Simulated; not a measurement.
A series of calculations on Si62N

**1. Relaxation**

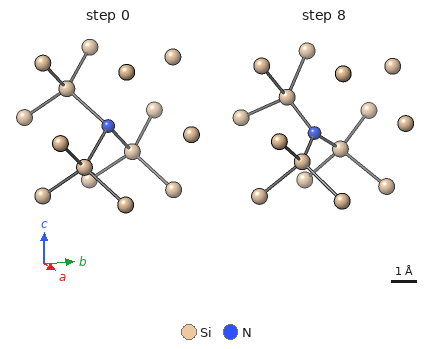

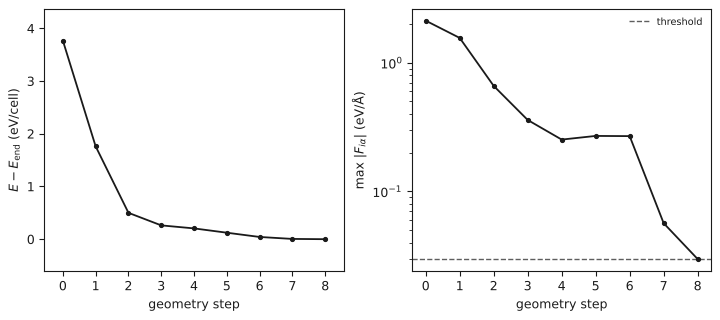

First and last geometry of a relaxation of a defect cell of composition Si62N (cell charge −1), with the history of the run. The picture is a ball-and-stick view of the atoms within 4.2 Å of the atom that moves most (axes of the cell of the calculation (origin shifted)), seen slightly off an axis.

These are results of DFT, PBEsol, PAW, plane waves, not measurements. Settings: plane-wave cutoff 420 eV; k-point mesh 1 × 1 × 1; mesh shifted by (0.25, 0.25, 0.25); no spin polarisation; atoms relaxed in a fixed cell; force threshold 0.03 eV/Å; at most 80 steps.

**Did the run converge, and what did it change?**

It converged. Over 8 geometry steps the energy falls by 3.770 eV per cell of the calculation. Largest force component: 2.1 eV/Å at the start, 0.03 eV/Å at the end. The largest move is that of the N atom, 0.56 Å along [−1 −1 −1]. By element the largest moves are N 0.56 Å, Si 0.52 Å. The cell stays as it was. Some distances before and after: Si–Si 3.796 → 2.782 Å, N–Si 2.373 → 1.837 Å, N–Si 2.324 → 1.835 Å, Si–Si 2.319 → 2.432 Å. Bond angles that change, for instance: Si–Si–Si 111.4° → 98.6°, Si–Si–Si 109.0° → 98.8°, Si–Si–Si 109.4° → 103.4°.

Limits of the set-up: the cell is charged, on a uniform background, and energies carry no finite-size correction.

**2. Relaxation**

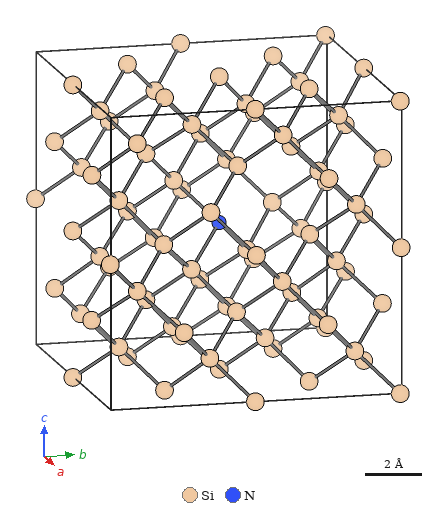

Starting structure of a defect cell of composition Si62N (cell charge −2). A ball-and-stick model of the cell of the calculation (origin shifted), seen slightly off an axis.

These are results of DFT, PBEsol, PAW, plane waves, not measurements.

Settings: plane-wave cutoff 420 eV; k-point mesh 1 × 1 × 1; mesh shifted by (0.25, 0.25, 0.25); collinear spin; atoms relaxed in a fixed cell; force threshold 0.03 eV/Å; at most 80 steps.

```
CELL_PARAMETERS angstrom
10.86558 0.00000 0.00000
0.00000 10.86558 0.00000
0.00000 0.00000 10.86558
ATOMIC_POSITIONS crystal
Si 0.00163 0.99601 0.99990
Si 0.00037 0.99914 0.49840
Si 0.00073 0.49780 0.00085
Si 0.00148 0.50131 0.50135
Si 0.50058 0.99897 0.00023
Si 0.49672 0.99999 0.50011
Si 0.50060 0.50239 0.99931
Si 0.12320 0.12196 0.12603
Si 0.12414 0.12504 0.62627
Si 0.12549 0.62442 0.12369
Si 0.12447 0.62359 0.62504
Si 0.62555 0.12529 0.12515
Si 0.62401 0.12537 0.62560
Si 0.62405 0.62801 0.12685
Si 0.25355 0.25003 0.00102
Si 0.25021 0.25095 0.49806
Si 0.25049 0.75154 0.99952
Si 0.25308 0.74816 0.50015
Si 0.74767 0.25057 0.99759
Si 0.75072 0.24696 0.49650
Si 0.75002 0.74714 0.99997
Si 0.75063 0.74963 0.50273
Si 0.37620 0.37280 0.12469
Si 0.37606 0.37774 0.62394
Si 0.37372 0.87393 0.12453
Si 0.37715 0.87614 0.62768
Si 0.87653 0.37343 0.12867
Si 0.87496 0.37749 0.62652
Si 0.87223 0.87313 0.12379
Si 0.87316 0.87793 0.62491
Si 0.25227 0.00036 0.24898
Si 0.25214 0.99975 0.75023
Si 0.24722 0.50083 0.24938
Si 0.25132 0.50145 0.74956
Si 0.74708 0.99997 0.25094
Si 0.74918 0.00053 0.74741
Si 0.75068 0.49720 0.25178
Si 0.74997 0.50155 0.75068
Si 0.37643 0.12329 0.37892
Si 0.37525 0.12468 0.87657
Si 0.37640 0.62883 0.37324
Si 0.37623 0.62576 0.87198
Si 0.87552 0.12399 0.37219
Si 0.87605 0.12383 0.87678
Si 0.87526 0.62246 0.37650
Si 0.87297 0.62625 0.87667
Si 0.99904 0.25342 0.25045
Si 0.00292 0.25167 0.74904
Si 0.99952 0.74816 0.24955
Si 0.00031 0.75119 0.74933
Si 0.49878 0.25057 0.25085
Si 0.50164 0.25004 0.75135
Si 0.50166 0.75158 0.24730
Si 0.50125 0.74886 0.74734
Si 0.12585 0.37456 0.37219
Si 0.12488 0.37751 0.87433
Si 0.12319 0.87978 0.37438
Si 0.12419 0.87620 0.87683
Si 0.62567 0.37465 0.37608
Si 0.62626 0.37609 0.87166
Si 0.62574 0.87304 0.37638
Si 0.62655 0.88003 0.87377
N 0.49889 0.50187 0.50040
```

**Predict the outcome.**

The atom that moves furthest is N63 (0.53 Å along [−1 −1 −1]). Largest moves by element: N 0.53 Å, Si 0.43 Å. The cell doesn't change. Some distances before and after: Si59–N63 2.373 → 1.837 Å, Si41–N63 2.363 → 1.838 Å, Si24–N63 2.324 → 1.837 Å, Si2–Si57 2.298 → 2.396 Å. Among the angles between lasting bonds that change: Si18–Si41–Si53 111.4° → 98.5°, Si34–Si24–Si52 109.0° → 98.6°, Si10–Si33–Si41 109.2° → 118.6°. Over 5 geometry steps the energy falls by 3.591 eV per cell of the calculation. Largest force component: 2 eV/Å at the start, 0.021 eV/Å at the end. The run took 95 s on 7 threads of Arm Neoverse-V2, peak memory 2.8 GiB.

After the run, drawn alike:

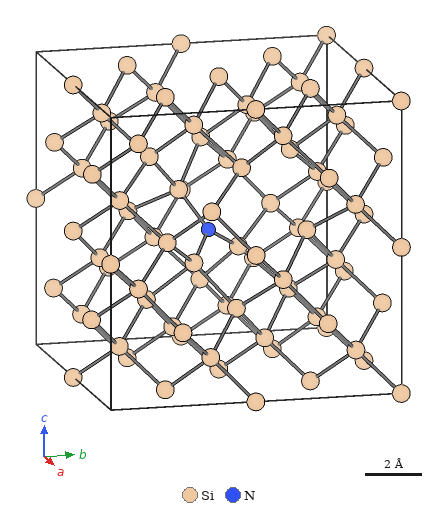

Limits of the set-up: the cell is charged, on a uniform background, and energies carry no finite-size correction.

**3. Defect**

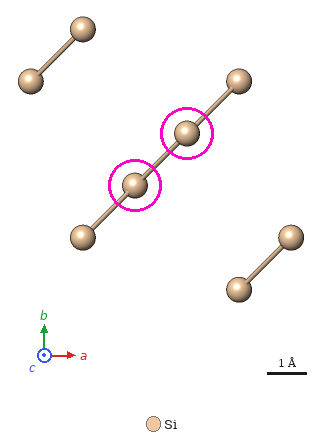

Perfect Si. The picture is a ball-and-stick view of the atoms within 4.6 Å of one point, in a slice 3.4 Å thick across the line of sight, seen along the c axis.

All numbers below come from DFT, PBEsol, PAW, plane waves. Settings: plane-wave cutoff 420 eV; k-point mesh 1 × 1 × 1; mesh shifted by (0.25, 0.25, 0.25); no spin polarisation. Fermi-Dirac smearing of 0.01 eV. A uniform background neutralises the charged cell. The axes drawn are those of the host's conventional cell.

A silicon atom is replaced by nitrogen and a silicon atom is taken out (a vacancy), the two sites 2.4 Å apart at the ringed places, in charge state +1. The supercell has 64 sites, and the atoms are relaxed at the host's cell.

> How do the neighbours respond?

In the host the Si atom has 4 Si at 2.35 Å; the N atom ends with 3 Si at 1.83 Å. Around the empty Si site the host had 4 Si at 2.35 Å; after relaxation the nearest atoms are 3 Si at 2.32 to 2.33 Å. Of the host's atoms, a silicon atom moves furthest from its site, by 0.41 Å. The N atom itself moves about 0.58 Å from where it was put, the exact value depending on how a shift of the host is counted.

The relaxed defect, seen from the same direction:

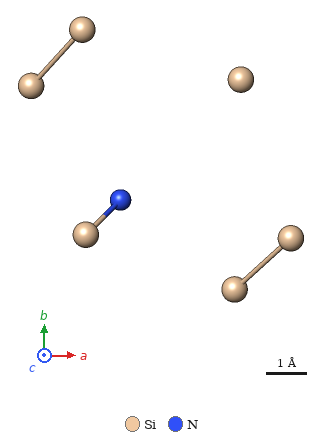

Limits of the set-up: the cell is charged, on a uniform background, and energies carry no finite-size correction.
